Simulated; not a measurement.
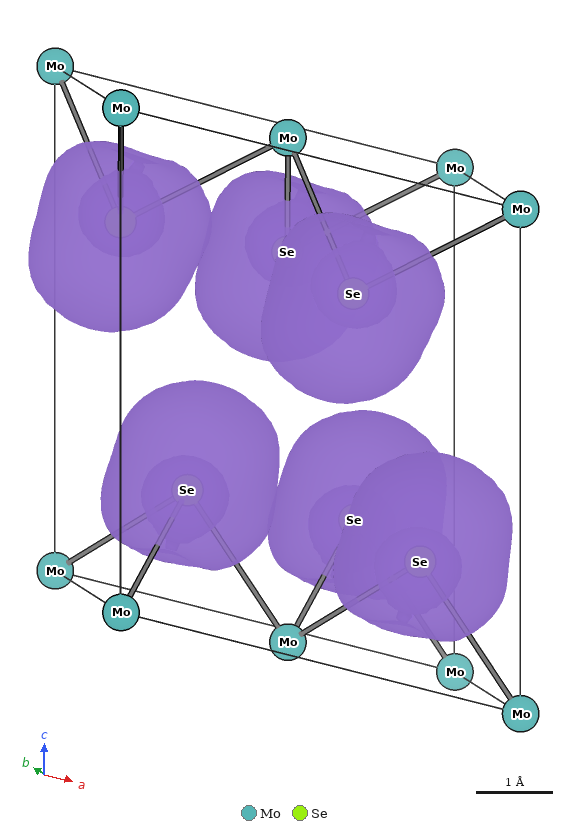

MoSe2. Isosurface of the ELF at 0.65 (purple), seen slightly off an axis. Only the valence region is drawn (cores and ρ < 0.01 e/Å³ removed). Sticks mark near contacts.

Space group Cm; started from the 3R (MoS2) bulk prototype, which need not be the ambient phase; changed on purpose from its base cell (uniaxial x strain +3.0%); not relaxed (largest force 0.3 eV/Å); computed pressure about −4 GPa in this cell; computed without spin polarisation.

The calculation used DFT, HSE06, plane waves, PAW.

In a PAW calculation such maps are meaningful between the atoms, not at the nuclei.

Question: What do the ELF domains correspond to?

Answer: The surface consists of four regions wrapped around Se (the valence shell of each), counted in one cell of 6 atoms. Regions shared between cells count once. Profiles from the grid: Mo–Se (2.52 Å): the ELF is about 0.55 at the midpoint.

Timing: the HSE06 single point behind this (3 atoms in its input) took 91 s on 4 threads of AMD EPYC 9R45 (Zen 5), with a peak memory of 3.7 GiB. The host was shared, and the program was a development build.
